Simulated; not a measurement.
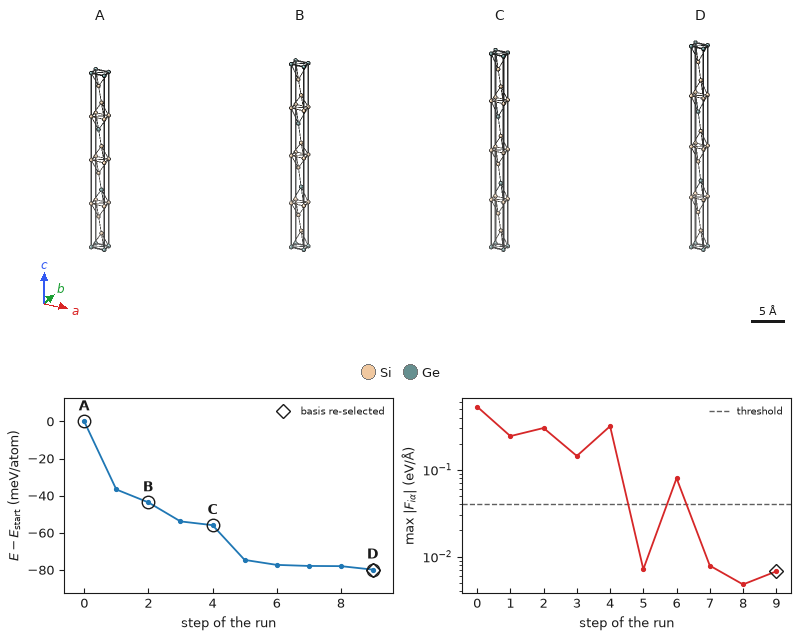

Frames of a relaxation of crystalline Si₃Ge (a generated structure, set up in R-3m) (coarse preliminary run), marked on the history of the run. The picture is a ball-and-stick view of the conventional cell (3 times the calculation's cell), seen slightly off an axis. Lengths and directions refer to the drawn axes.

Theory: DFT PBE, scalar-relativistic, plane waves, PAW.

The input:
```yaml
crystal:
  lattice:
    - [1.4206109, 0.82019008, 9.27939152]
    - [-1.4206109, 0.82019008, 9.27939152]
    - [0.0, -1.64038017, 9.27939152]
  atoms:
    - { symbol: Si, position: [0.75, 0.75, 0.75] }
    - { symbol: Si, position: [0.25, 0.25, 0.25] }
    - { symbol: Si, position: [0.5, 0.5, 0.5] }
    - { symbol: Ge, position: [0.0, 0.0, 0.0] }
basis:
  ecutwfc: 420
kpoints:
  mp_grid: { grid: [6, 6, 6] }
hamiltonian:
  xc: pbe
scf:
  occupations: { method: gaussian, width: 0.1 }
  lower_state_search: "off"
output:
  forces: true
  stress: true
  eigenvalues: true
relax:
  adjacent_minimum: "off"
  f_tol: 0.04
  max_steps: 70
  cell: { stress_tol: 0.4 }
```

Command:
```bash
dft run input.yaml --threads 1 --pin off --max-ram 2560MiB --backend cpu --events-out ev --progress --plain --runs-dir out
```

Q: What happens along the run?

A: The largest moves relative to the cell, 0.081 Å, are those of Si1 and Si2. Si2 goes along −c. Ge stays in place. Cell: a = b 2.841 → 2.668 Å (−6.1 %), c 27.838 → 32.124 Å (+15.4 %). Volume +1.7 %. Some distances before and after: Si1–Ge4 2.841 → 3.159 Å, Si1–Si3 2.841 → 3.018 Å, Si1–Si1 2.841 → 2.668 Å, Ge4–Ge4 2.841 → 2.668 Å. The space group stays R-3m (No. 166). After 8 accepted moves (9 points after the start) the energy has fallen by 79.8 meV per atom. The largest force component goes from 0.53 to 0.0068 eV/Å. Pressure: −1.74 GPa at the start and 0.12 GPa at the end. The SCF was repeated once at an unchanged geometry on a basis and grid sized afresh for the cell, which shifted the energy by 1.9 meV per atom at most. Energy changes below include the shifts from bases selected anew. From step 0 to 2: Si atoms move most (0.29 Å), volume −0.4 %, energy −43.6 meV per atom. From step 2 to 4: Si atoms move most (0.14 Å), volume −0.8 %, energy −12.3 meV per atom. From step 4 to 9: Si atoms move most (0.09 Å), volume +2.9 %, energy −24.0 meV per atom.

```json
{"step": "0", "E − E(0), meV/atom": "0.00", "largest force component, eV/Å": "0.5340", "pressure, GPa": "-1.74", "volume, Å³/atom": "16.218", "note": ""}
{"step": "1", "E − E(0), meV/atom": "-36.64", "largest force component, eV/Å": "0.2443", "pressure, GPa": "0.11", "volume, Å³/atom": "15.796", "note": ""}
{"step": "2", "E − E(0), meV/atom": "-43.60", "largest force component, eV/Å": "0.3030", "pressure, GPa": "0.45", "volume, Å³/atom": "16.160", "note": ""}
{"step": "3", "E − E(0), meV/atom": "-53.84", "largest force component, eV/Å": "0.1443", "pressure, GPa": "-0.24", "volume, Å³/atom": "16.195", "note": ""}
{"step": "4", "E − E(0), meV/atom": "-55.86", "largest force component, eV/Å": "0.3179", "pressure, GPa": "1.85", "volume, Å³/atom": "16.030", "note": ""}
{"step": "5", "E − E(0), meV/atom": "-74.58", "largest force component, eV/Å": "0.0072", "pressure, GPa": "1.91", "volume, Å³/atom": "16.183", "note": ""}
{"step": "6", "E − E(0), meV/atom": "-77.26", "largest force component, eV/Å": "0.0800", "pressure, GPa": "-0.10", "volume, Å³/atom": "16.553", "note": ""}
{"step": "7", "E − E(0), meV/atom": "-77.83", "largest force component, eV/Å": "0.0079", "pressure, GPa": "-0.17", "volume, Å³/atom": "16.547", "note": ""}
{"step": "8", "E − E(0), meV/atom": "-77.94", "largest force component, eV/Å": "0.0048", "pressure, GPa": "-0.05", "volume, Å³/atom": "16.501", "note": ""}
{"step": "9", "E − E(0), meV/atom": "-79.82", "largest force component, eV/Å": "0.0068", "pressure, GPa": "0.12", "volume, Å³/atom": "16.501", "note": "same geometry, new basis"}
```

Cost: the PBE cell relaxation behind this (4 atoms in its input) took 27 s of wall time on one thread of Intel Xeon Platinum 8259CL (Skylake/Cascade Lake), with a peak memory of 0.41 GiB. The host was shared, so the time is rough. The program was a development build.
